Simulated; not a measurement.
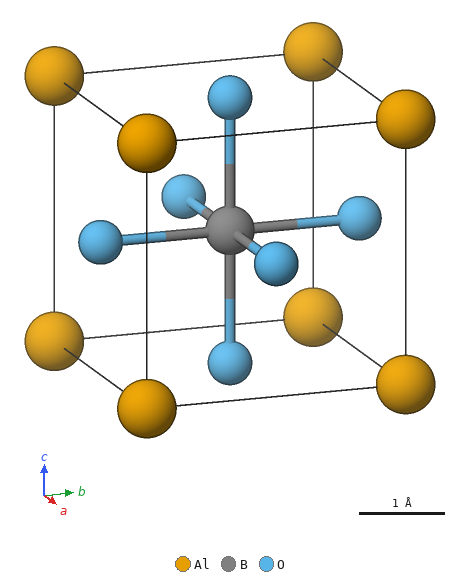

Normal modes of crystalline AlBO$_{3}$ (a generated structure) at a fixed volume, space group Pm-3m (No. 221), at the zone centre. Style: ball-and-stick. Shown: the cell of the calculation, slightly off an axis. Only the shorter bonds are drawn.

Theory: DFT PBEsol, scalar-relativistic, plane waves, PAW. Set-up: plane-wave cutoff 420 eV; k-point mesh 12 × 12 × 12; occupations fermi dirac; smearing width 0.15 eV; no spin polarisation.

The frequencies depend somewhat on the k-mesh and the smearing.

Q: Give the spectrum at this point.

A: The calculation's cell holds 5 atoms, so there are 12 optical modes, in 4 levels. The optical modes span 3T₁u + T₂u. Three levels are unstable (imaginary frequency).

```csv
level,symmetry,frequency (cm⁻¹),activity
1,T₁u,488i,infrared-active
2,T₂u,467i,silent
3,T₁u,211i,infrared-active
4,T₁u,710,infrared-active
```

In this calculation the crystal has no gap, so free carriers would screen its infrared response.

The displacement patterns (one member of each degenerate set):

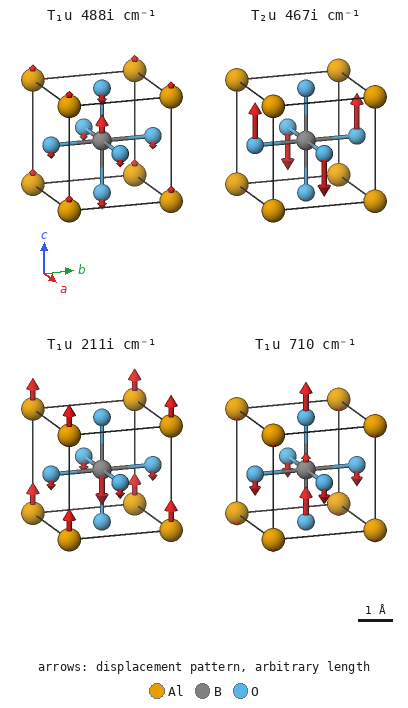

The PBEsol phonon run behind this took 2 min of wall time on one thread of Intel Xeon at 2.5 GHz (Skylake/Cascade Lake), with a peak memory of 0.94 GiB. Launch command: `dft run input.yaml --threads 1 --pin off --max-ram 2560MiB --backend cpu --events-out ev --progress --plain --runs-dir out`. The host was shared with other jobs. The program was a development build.
